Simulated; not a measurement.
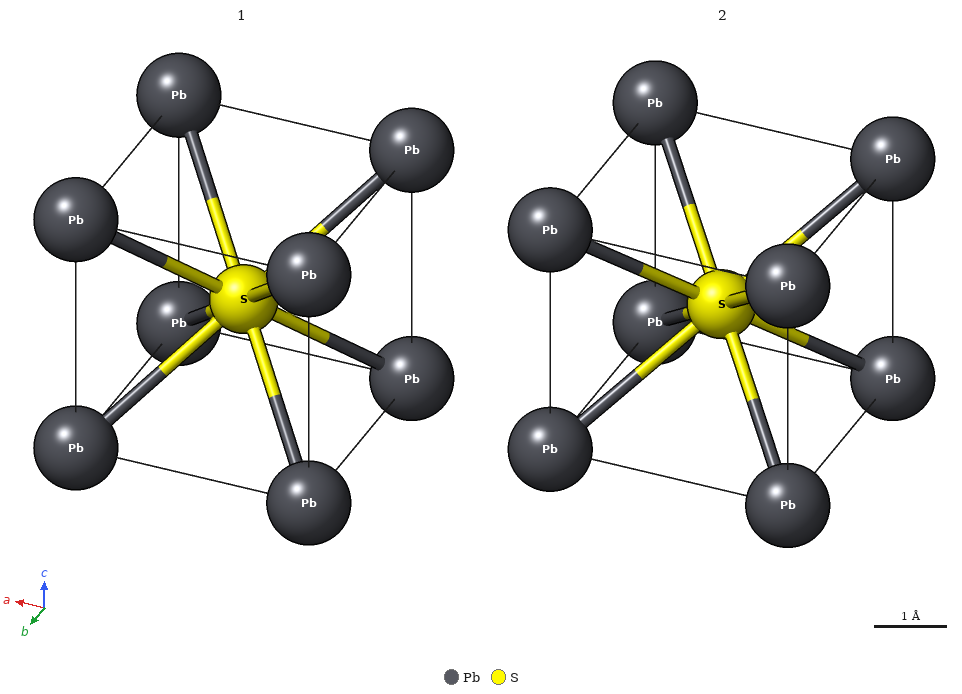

Two geometries of solid PbS (a generated structure, set up in Pm-3m): one is the relaxed structure, the other was perturbed away from it. Style: ball-and-stick. Shown: the cell of the calculation, from a free direction.

Theory: DFT, PBE, PAW with the program's default frozen-core files, scalar-relativistic. Set-up: plane-wave cutoff 420 eV; k-point mesh 11 × 11 × 11; occupations fermi dirac; smearing width 0.08 eV; no spin polarisation.

**Which one is perturbed?**

Structure 1 is the perturbed one. The cell is strained by +4.0 % along c and −1.9 % across it (volume 0.0 %), the atoms keeping their fractional coordinates. No relaxation follows. Energy change: +15.8 meV per atom. The pressure goes from 0.0 to 0.0 GPa. The principal stresses (compression positive) are −3.4 GPa along c and 1.7 GPa across it. All forces vanish by symmetry. The space group (tolerance 0.01 Å) goes from Pm-3m (No. 221) to P4/mmm (No. 123).

Of two timed runs behind this (inputs of 2 atoms), the shorter needed 10 s of wall time and the longer 24 s, on one thread (processor not recorded). The program was a development build.
